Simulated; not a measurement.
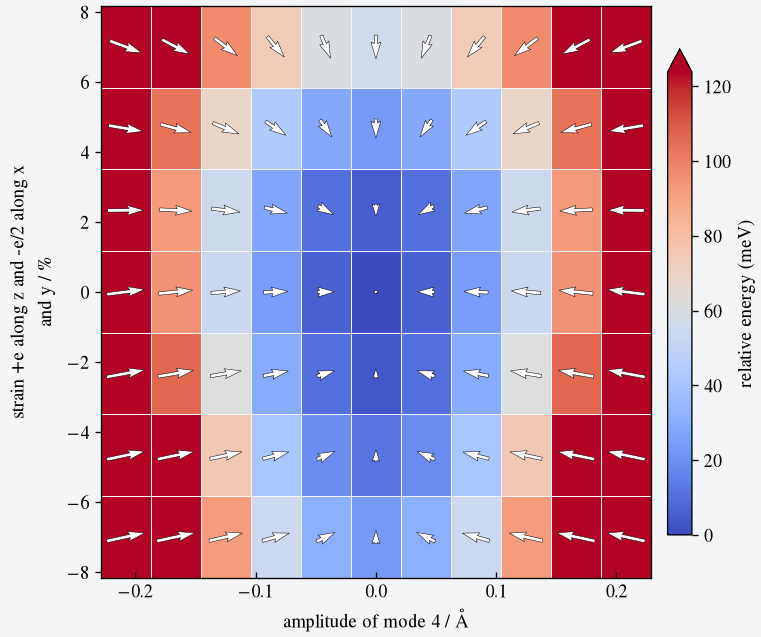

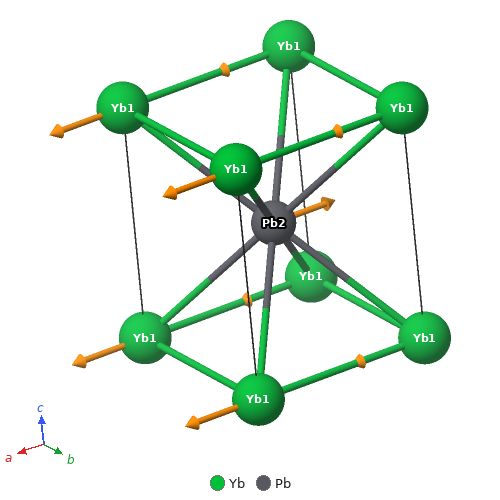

Energy landscape of YbPb (P4/mmm, No. 123; 2 atoms in the cell). The energy is mapped over a normal mode and a strain (zone-centre modes of the 2-atom cell of this scan) (x along [1 0 0], y along [0 1 0], z along [0 0 1] of the conventional cell). The first coordinate is: amplitude of mode 4 (77 cm⁻¹), largest displacement in the unstrained cell; the second: strain +e along z and -e/2 along x and y. Nothing is relaxed (the pattern is fixed in fractional coordinates). The scan uses an 11 × 7 grid; 42 points were computed and 35 follow by symmetry. Points are written as (first, second). Energies: meV per cell, counted from the lowest grid point. Level of theory: DFT PBEsol, scalar-relativistic, plane waves, PAW. Settings: cutoff 420 eV, k-mesh 12×12×10 in the order of the run's cell vectors, gaussian smearing 0.15 eV, no spin polarisation.

Drawn: one coloured cell a grid point, arrows along the force (downhill), their lengths compressed, one colour for all values above the top of the scale. The second picture is the structure at the lowest point

**Describe this landscape.**

The lowest grid point is at (0.000 Å, 0.00 %). No other kind of well shows on this grid. The highest grid point, (−0.208 Å, −7.00 %), lies 214 meV above the lowest.

Each point was launched as `dft run input.yaml --threads 2 --pin off --max-ram 5120MiB --backend cpu --events-out ev --progress --plain --runs-dir out`. The whole map (42 points run) took 12 min on 2 threads of Arm Neoverse V2, on a shared host.
